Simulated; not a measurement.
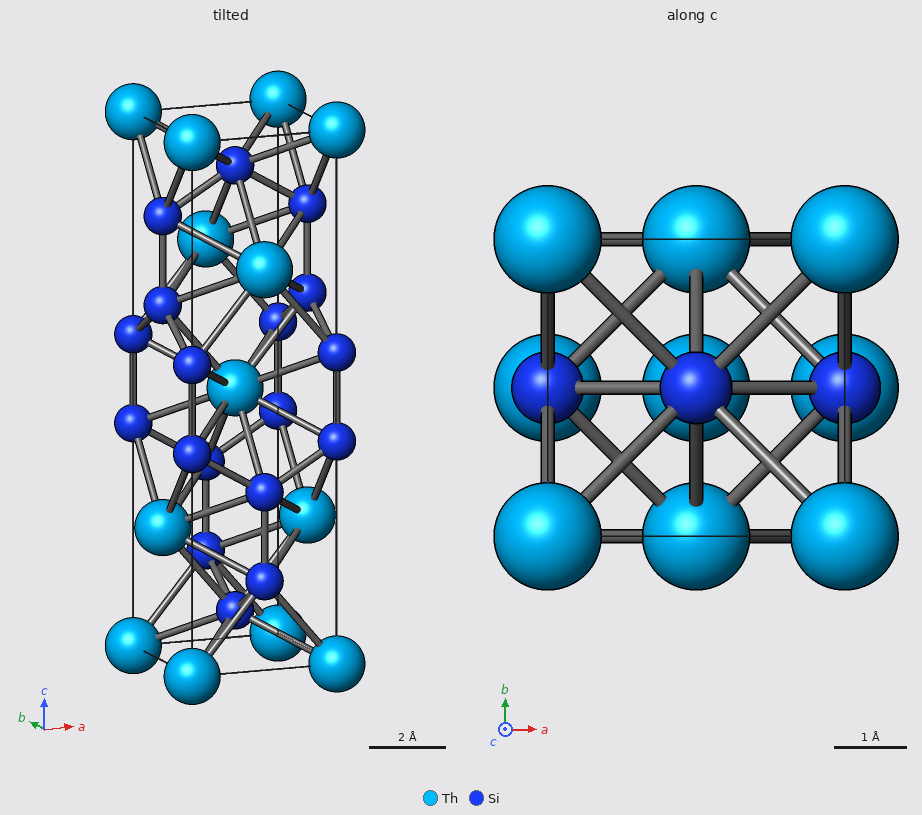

Shown here is a ball-and-stick view of the crystal, taken slightly off an axis and along the c axis. The wireframe shows the conventional unit cell.

ThSi₂, space group I4_1/amd (No. 141), a = 4.132 Å, b = 4.132 Å, c = 14.454 Å, α = 90.00°, β = 90.00°, γ = 90.00°. The structure was taken from a structure type known for this compound. Earlier steps of the study, as a rule a relaxation of our own, may have changed the cell and positions, so they can lie some per cent off the listed ones. It went into a calculation with the program.

This one geometry was computed with an electronic-structure code (DFT, plane waves, PAW) at five levels of theory: PBE with spin-orbit coupling, PBE, r2SCAN, PBEsol and LDA.

> Which level gives the highest pressure at this volume, and what does that say about its equilibrium volume?

Highest: PBE with spin-orbit coupling (-0.3 GPa), PBE (0.0 GPa) and r2SCAN (-0.2 GPa), which points to the largest equilibrium volume. Lowest, with the smallest volume: LDA (-4.8 GPa). Levels within 0.5 GPa of each other can't be told apart.

> How does the band gap change with the level of theory?

All levels give a metal.

> Collect the results in a table.

| level | cutoff (eV) | k-mesh of the run's cell | gap (eV) | pressure (GPa) |
| --- | --- | --- | --- | --- |
| PBE with spin-orbit coupling | 420 | 10×10×10 | metal | -0.3 |
| PBE | 420 | 10×10×10 | metal | 0.0 |
| r2SCAN | 500 | 10×10×10 | metal | -0.2 |
| PBEsol | 420 | 10×10×10 | metal | -3.1 |
| LDA | 420 | 10×10×10 | metal | -4.8 |

Gaps are taken on the k-mesh or band path of each run.

Wall times with 6 atoms in the input: PBEsol single point, 7.7 s; LDA single point, 7.8 s; r2SCAN single point, 19 s; PBE single point, 47 s; PBE single point with spin-orbit coupling, 74 s. They ran on 4 threads of Arm Neoverse V1. Launch command: `dft run input.yaml --threads 4 --pin off --max-ram 8192MiB --backend cpu --events-out ev --progress --plain --runs-dir out`. Each time covers all that its run computed. The hosts were shared, so the times are rough. The program was a development build.
